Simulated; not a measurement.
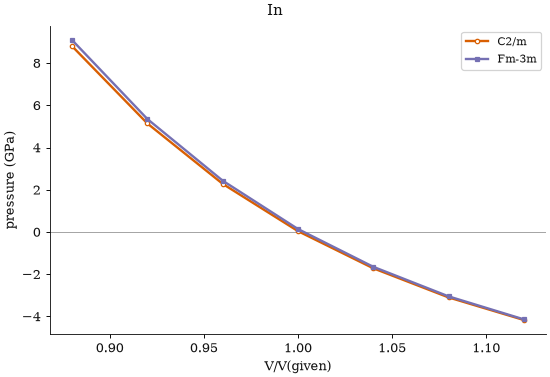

The picture above shows the pressure against V/V(given), with one curve for each structure, for In.

Computed with an electronic-structure code: plane-wave DFT, scalar-relativistic PAW made under PBE with cores redone for the functional, no dispersion; the given relaxed cell is scaled uniformly, energy at zero smearing counts from the unscaled cell, pressure at the given Fermi-Dirac smearing is positive in compression. Level: LDA, no spin polarisation.

```
       setting   value
   wave cutoff  420 eV
smearing width  0.1 eV
```

Settings that differ: C2/m: k mesh 19×19×23; Fm-3m: k mesh 13×13×13; V(given) differs: C2/m 24.61 Å³/atom, Fm-3m 24.57 Å³/atom.

Question: Order the curves by fitted bulk modulus, smallest first.

Answer: C2/m 49.7, Fm-3m 50.5 GPa.

Question: For C2/m: read off the course of the pressure.

Answer: It falls from 8.80 GPa at V/V(given) 0.88 to −4.17 GPa at 1.12, and changes sign near 1.00.

The computed values:

C2/m:
| V/V(given) | pressure (GPa) |
| --- | --- |
| 0.88 | 8.80 |
| 0.92 | 5.14 |
| 0.96 | 2.28 |
| 1.00 | 0.04 |
| 1.04 | −1.72 |
| 1.08 | −3.10 |
| 1.12 | −4.17 |

Fm-3m:
| V/V(given) | pressure (GPa) |
| --- | --- |
| 0.88 | 9.09 |
| 0.92 | 5.35 |
| 0.96 | 2.43 |
| 1.00 | 0.14 |
| 1.04 | −1.65 |
| 1.08 | −3.05 |
| 1.12 | −4.14 |

Timing: 14 timed runs behind this needed 1.2 to 4.3 s of wall time each (median 2.7 s), on 2 to 4 threads (processor not recorded). The program was a development build.
